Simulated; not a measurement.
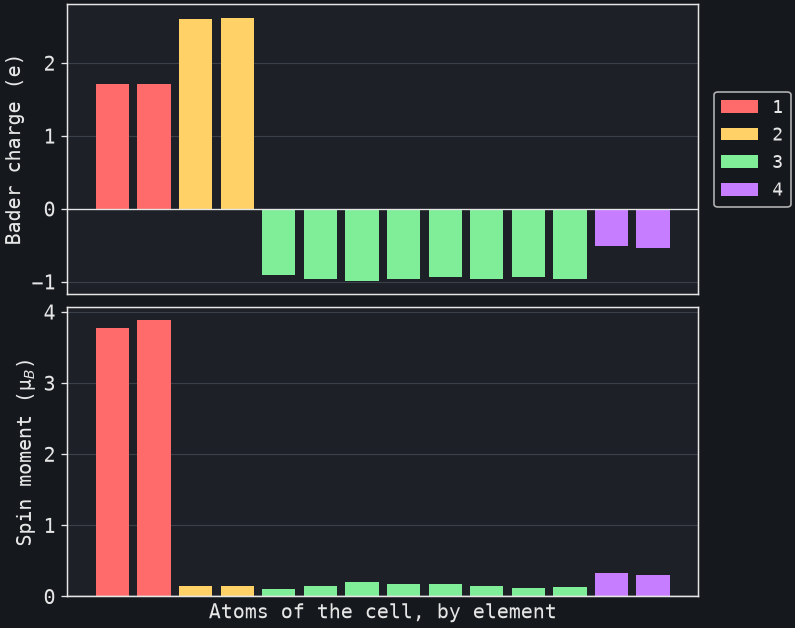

Bader charges of the atoms (positive: electrons lost), with their spin moments below.

Structure: FeMoClO$_{4}$, space group P1, 14 atoms in the cell.

Computed with an electronic-structure code: DFT with PBE, PAW plane waves, spin-polarised, 3×3×4 k mesh, 420 eV cutoff, Fermi-Dirac smearing of 0.1 eV.

Question: Which number is which element?

Answer: 1 is Fe; 2 is Mo; 3 is O; 4 is Cl. The Bader charges are Mo +2.61 e, Fe +1.71 e, Cl −0.52 e and O from −0.99 to −0.90 e.

This magnetic state lies 5 meV an atom above the lowest one found. The atoms aren't at rest in this cell (largest force 6.2 eV/Å), so the relaxed material can differ. The cell is at 6 GPa in this functional.

Cost: the run behind this (14 atoms in its input) took 1.8 min of wall time on 2 threads (processor not recorded). The program was a development build.
